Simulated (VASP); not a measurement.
HfO2 (3 atoms in the cell), run with VASP.

INCAR
```
ENCUT = 520.000000
SIGMA = 0.020000
EDIFF = 1.00e-07
GGA = PE
PREC = Accurate
IBRION = -1
ISIF = 2
ISMEAR = -1
NBANDS = 18
NSW = 0
LASPH = .TRUE.
LCHARG = .FALSE.
LWAVE = .FALSE.
LREAL = .FALSE.
NELM = 89
```

KPOINTS
```
KPOINTS created by Atomic Simulation Environment
0
Gamma
1 1 1
0 0 0
```

POSCAR
```
Hf O
 1.0000000000000000
     0.0000000000000000    2.5291823192910270    2.5291823192910270
     2.5291823192910270   -0.0000000000000000    2.5291823192910270
     2.5291823192910270    2.5291823192910270    0.0000000000000000
 Hf  O
   1   2
Cartesian
  0.0000000000000000 -0.0000000000000000  0.0000000000000000
  1.2645911596455135  1.2645911596455135  1.2645911596455135
  3.7937734789365405  3.7937734789365405  3.7937734789365405
```

How does the iteration go?

Answer. It converged, after 14 steps. The energy change comes down, with one marked jump up, by about 5 orders of magnitude, at step 6. The jump at step 6 comes where the charge density, held fixed for the first 5 steps, starts to be updated. The input holds a fault (one k point for a small cell). The SCF closed all the same, which doesn't make the results meaningful for the real system.

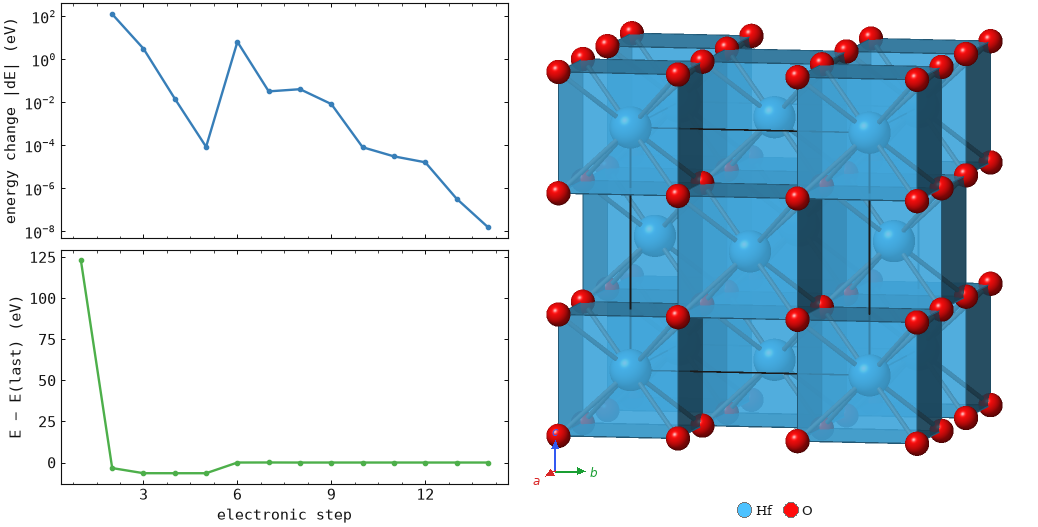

Beside the plot: the structure in its conventional cell.

Electronic steps of a calculation: energy change |dE|, free energy less its last value.

The VASP run behind this (3 atoms in its input) needed 4.1 s of wall time on one MPI rank of Intel Xeon Platinum 8488C. The command was `mpirun -np 1 vasp_std`. The host was shared with other jobs, which can slow a run.
